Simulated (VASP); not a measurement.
CdSe

Input file:

```
SYSTEM = CdSe
  PREC = Accurate
  ENCUT = 520
  EDIFF = 1E-6
  ISMEAR = -1
  SIGMA = 0.02
  LREAL = .False.
  LASPH = .True.
  NELM = 100
  ALGO = Fast
  ISIF = 2
  LWAVE = .False.
  LCHARG = .True.
  GGA = CA
  LELF = .True.
  LVHAR = .True.
  NBANDS = 26
```

Run with:

```sh
cat potpaw_LDA.64/Cd/POTCAR potpaw_LDA.64/Se/POTCAR > POTCAR
mpirun -np 1 vasp_std > vasp.out
```

Below, planes, directions and counts refer to the conventional cell (a = 4.02 Å, b = 4.02 Å, c = 6.66 Å, α = 90.00°, β = 90.00°, γ = 120.00°).

Space group P6₃/mmc; a generated structure, not necessarily the stable one; computed pressure about −4 GPa in this cell.

All numbers below come from Kohn-Sham DFT of a periodic cell, LDA, VASP PAW LDA potentials, recommended in VASP 6.6.1.

Predict the valence pseudo-density and electron localisation function between the atoms.

Cd–Se (2.86 Å): the density is about 0.25 e/Å³ at the midpoint; the ELF is about 0.30 at the midpoint and 0.15 at its lowest between the atoms.

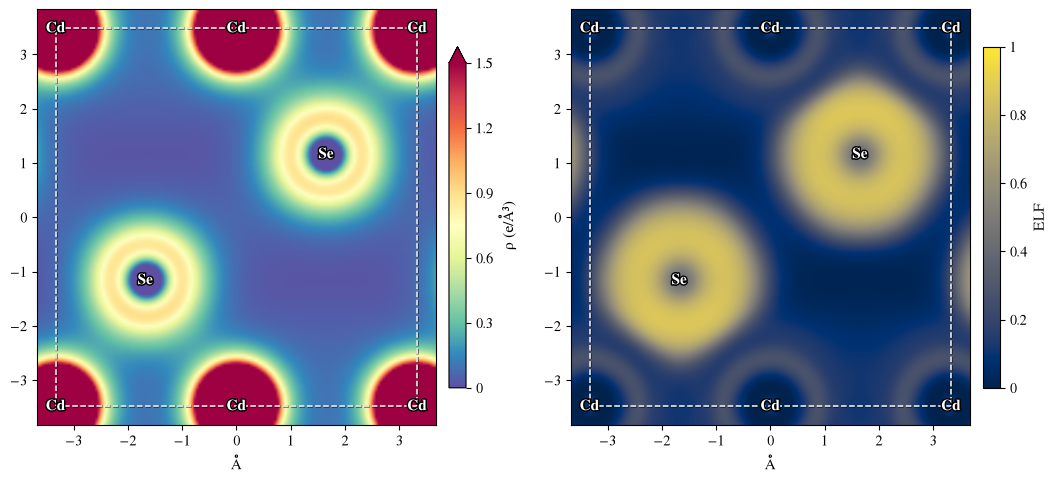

Computed valence pseudo-density and electron localisation function on the (110) plane of the conventional cell, in this order. 

The LDA single point behind this (4 atoms in its input) took 54 s of wall time on one MPI rank of Intel Xeon 6975P-C (Granite Rapids). The host was shared, so the time is rough.
